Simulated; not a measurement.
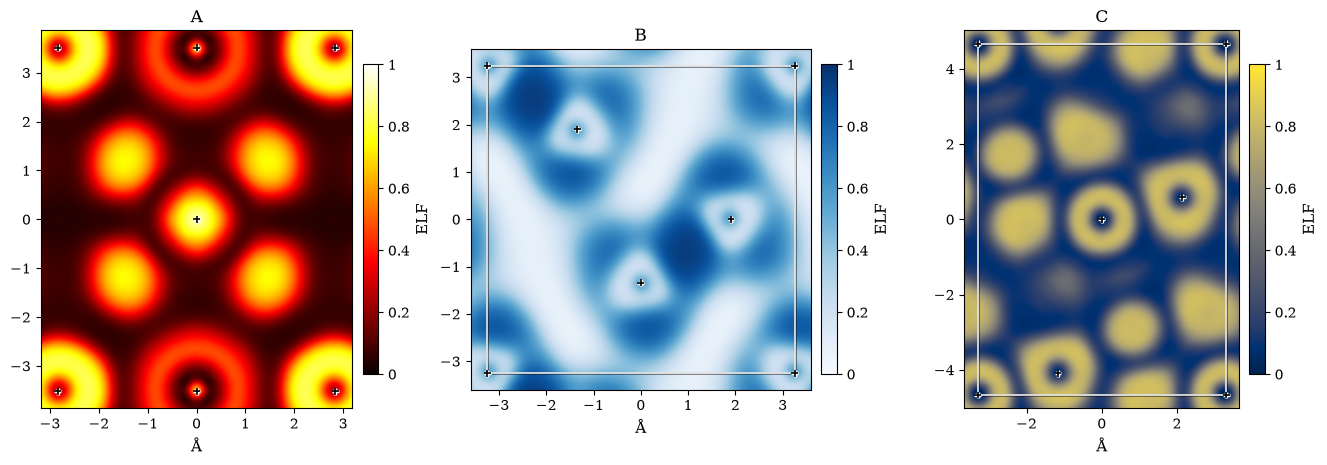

The electron localisation function of 3 systems, each on a plane through atoms (crosses mark nuclei in the plane).

Theory: DFT, PBE, plane-wave PAW, default files, scalar-relativistic.

System 1: Si, the (010) plane of the conventional cell. Space group Ia-3; computed pressure about 7 GPa in this cell.

System 2: Zr3N4, the (110) plane of the conventional cell. Space group I-43d; computed pressure about 21 GPa in this cell.

System 3: FeBiO3, the (100) plane of the conventional cell. Space group R-3m; computed pressure about −15 GPa in this cell; spin-polarised.

```
Fe Bi O
1.0
     5.67866    0.00000    0.00000
    -2.83933    4.91786    0.00000
     0.00000    0.00000    7.02787
Fe Bi O
3 3 9
Direct
  0.33333 0.66667 0.16667
  0.00000 0.00000 0.50000
  0.66667 0.33333 0.83333
  0.00000 0.00000 0.00000
  0.66667 0.33333 0.33333
  0.33333 0.66667 0.66667
  0.00000 0.50000 0.00000
  0.66667 0.83333 0.33333
  0.33333 0.16667 0.66667
  0.50000 0.50000 0.00000
  0.16667 0.83333 0.33333
  0.83333 0.16667 0.66667
  0.50000 0.00000 0.00000
  0.16667 0.33333 0.33333
  0.83333 0.66667 0.66667
```

> Match each panel to its system.

Panel A is system 3, FeBiO3: the plane holds Fe, Bi and O. Panel B is system 1, Si: the plane holds Si. Si–Si (2.33 Å): the ELF peaks at about 0.95 between the atoms. Panel C is system 2, Zr3N4: the plane holds Zr and N. Zr–N (2.22 Å): the ELF peaks at about 0.80 in the valence shell of N, 0.7 Å from its nucleus, and drops to about 0.20 between the two atoms; no shared electron pair shows on this line.

Timing: 3 timed runs behind this (inputs of 5 to 14 atoms) took 19 to 49 s of wall time each, on 1 to 4 threads of Intel Xeon 6975P-C (Granite Rapids) or Intel Xeon Platinum 8259CL (Skylake/Cascade Lake). Launch command of the longest: `dft run input.yaml --threads 1 --pin off --max-ram 3072MiB --backend cpu --events-out ev --progress --plain --runs-dir out`. The hosts were shared, so the times are rough. The program was a development build.
